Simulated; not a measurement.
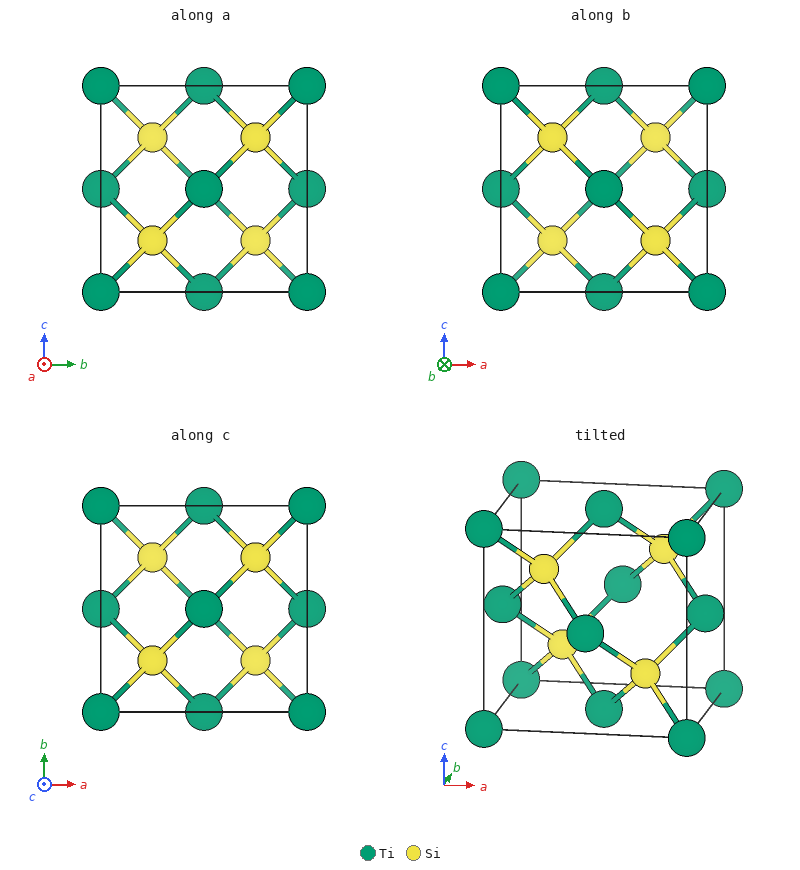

We look at a ball-and-stick model of the crystal along the a axis, along the b axis, along the c axis and slightly off an axis. The outline marks the conventional unit cell.

Lattice parameters: a = 5.9073 Å, b = 5.9073 Å, c = 5.9073 Å, α = 90.000°, β = 90.000°, γ = 90.000°.

Write down what is shown as a CIF with its space group and independent sites.

Answer.
```cif
data_structure
_symmetry_space_group_name_H-M 'F -4 3 m'
_symmetry_Int_Tables_number 216
_cell_length_a 5.9073
_cell_length_b 5.9073
_cell_length_c 5.9073
_cell_angle_alpha 90.000
_cell_angle_beta 90.000
_cell_angle_gamma 90.000
_cell_volume 206.14
loop_
_atom_site_label
_atom_site_type_symbol
_atom_site_symmetry_multiplicity
_atom_site_Wyckoff_symbol
_atom_site_fract_x
_atom_site_fract_y
_atom_site_fract_z
_atom_site_occupancy
Ti1 Ti 4 a 0.0000 0.0000 0.0000 1
Si1 Si 4 d 0.2500 0.2500 0.7500 1
```

Provenance: a structure type filled with these elements by a generator (whether the compound takes this form wasn't checked). Earlier steps of the study, as a rule a relaxation of our own, may have changed the cell and positions, so they can lie some per cent off the listed ones. It went into a calculation with the program.

Timing: the r2SCAN single point behind this (2 atoms in its input) took 11 s on one thread of Intel Xeon Platinum 8259CL (Skylake/Cascade Lake), with a peak memory of 0.56 GiB. Launch command: `dft run input.yaml --threads 1 --pin off --max-ram 2560MiB --backend cpu --events-out ev --progress --plain --runs-dir out`. The host was shared, so the time is rough. The program was a development build.
